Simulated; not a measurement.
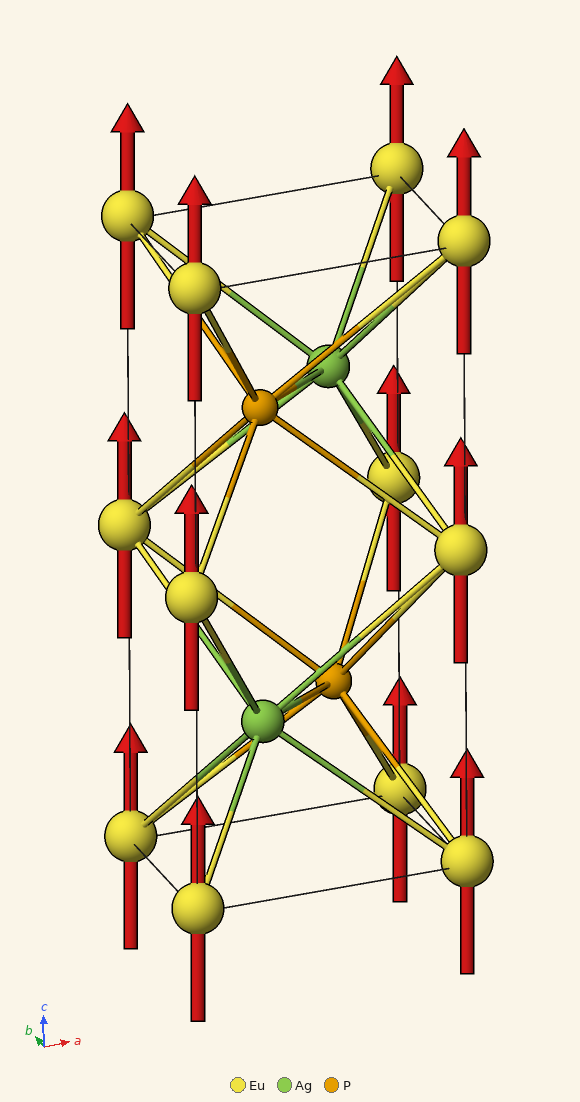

The figure gives a ball-and-stick picture of the atoms, viewed slightly off an axis. The wireframe shows the cell (the run's own, in a reduced setting). Arrows are the site magnetic moments above 0.25 μB (those induced on non-metal atoms are left out); longer means larger, and red and blue are up and down (without spin-orbit coupling the axis itself is arbitrary).

This is the lowest state found for EuAgP. All computed values are from DFT, PAW plane waves, PBE. Settings: wavefunction cutoff 420 eV, k-points about 0.33 Å⁻¹ apart, Fermi-Dirac smearing of 0.1 eV, collinear spins.

**What do the arrows say about the order?**

Ferromagnetic (within this cell). Site moments: 2 Eu +6.8 μB. The net spin moment of the whole cell is 14.0 μB, including what lies between the atoms and on sites without an arrow.

What is drawn is a known structure type with the cell strained and the atoms shaken on purpose; it hasn't been relaxed. It was run through an electronic-structure code as a DFT input.

Time and hardware: the run behind this (6 atoms in its input) took 93 s of wall time on one thread (processor not recorded). Command: `dft run input.yaml --threads 1 --pin off --max-ram 2560MiB --backend cpu --events-out ev --progress --plain --runs-dir out`. The program was a development build.
